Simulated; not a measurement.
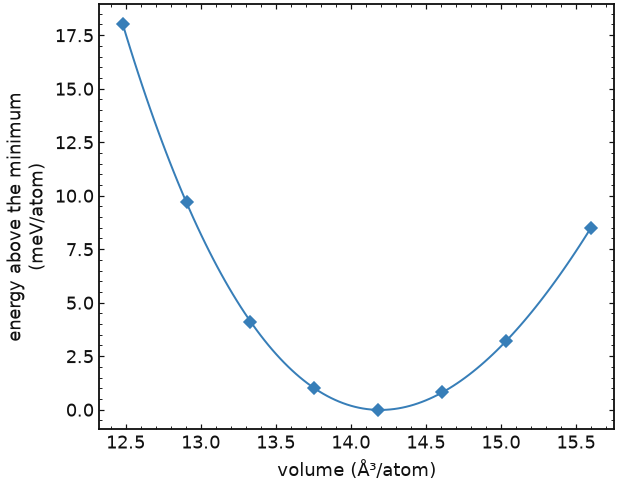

The picture above shows the energy above the minimum against volume for NaH, space group P6_3/mmc (No. 194) (cell built by us, not taken from a database).

The given structure:
```cif
data_structure
_symmetry_space_group_name_H-M 'P 1'
_symmetry_Int_Tables_number 1
_cell_length_a 3.3767
_cell_length_b 3.3767
_cell_length_c 11.4895
_cell_angle_alpha 90.000
_cell_angle_beta 90.000
_cell_angle_gamma 120.000
_cell_volume 113.46
loop_
_atom_site_label
_atom_site_type_symbol
_atom_site_fract_x
_atom_site_fract_y
_atom_site_fract_z
_atom_site_occupancy
Na1 Na 0.66667 0.33333 0.87808 1
Na2 Na 0.33333 0.66667 0.12192 1
Na3 Na 0.33333 0.66667 0.37808 1
Na4 Na 0.66667 0.33333 0.62192 1
H1 H 0.00000 0.00000 0.00000 1
H2 H 0.00000 0.00000 0.50000 1
H3 H 0.66667 0.33333 0.25000 1
H4 H 0.33333 0.66667 0.75000 1
```

Computed with an electronic-structure code: third-order Birch-Murnaghan fit to density functional energies at scaled volumes of the given relaxed cell, shape and atoms relaxed at each volume; energies count from the fitted minimum; plane waves with PAW datasets, Γ-centred k mesh. Level: PBE, no spin polarisation.

wave cutoff 420 eV; k mesh 12×12×2; occupations Gaussian; smearing width 0.02 eV.

From this curve and the settings, what does the calculation give for the pressure and gap on the k mesh at the same points?

The pressure falls from 3.73 GPa at volume 12.480 Å³/atom to −1.81 GPa at 15.600 Å³/atom, and changes sign near 14.20 Å³/atom. The gap on the k mesh stays open and runs from 3.742 eV at volume 12.480 Å³/atom to 3.370 eV at 15.600 Å³/atom.

```tsv
volume (Å³/atom)	pressure (GPa)	gap on the k mesh (eV)
12.480	3.73	3.742
12.906	2.59	3.681
13.331	1.61	3.635
13.757	0.76	3.580
14.182	0.02	3.528
14.608	-0.62	3.478
15.033	-1.17	3.430
15.600	-1.81	3.370
```

Wall-clock times with 8 atoms in the input, where recorded: PBE fixed-volume relaxation (7 runs), 9.1 to 18 s each; PBE cell relaxation, 10 s. They ran on one thread of Arm Neoverse V1. Launch command: `dft run input.yaml --threads 1 --pin off --max-ram 2560MiB --backend cpu --events-out ev --progress --plain --runs-dir out`. The times give a sense of scale, and aren't a controlled comparison. The hosts were shared with other jobs. The program was a development build.
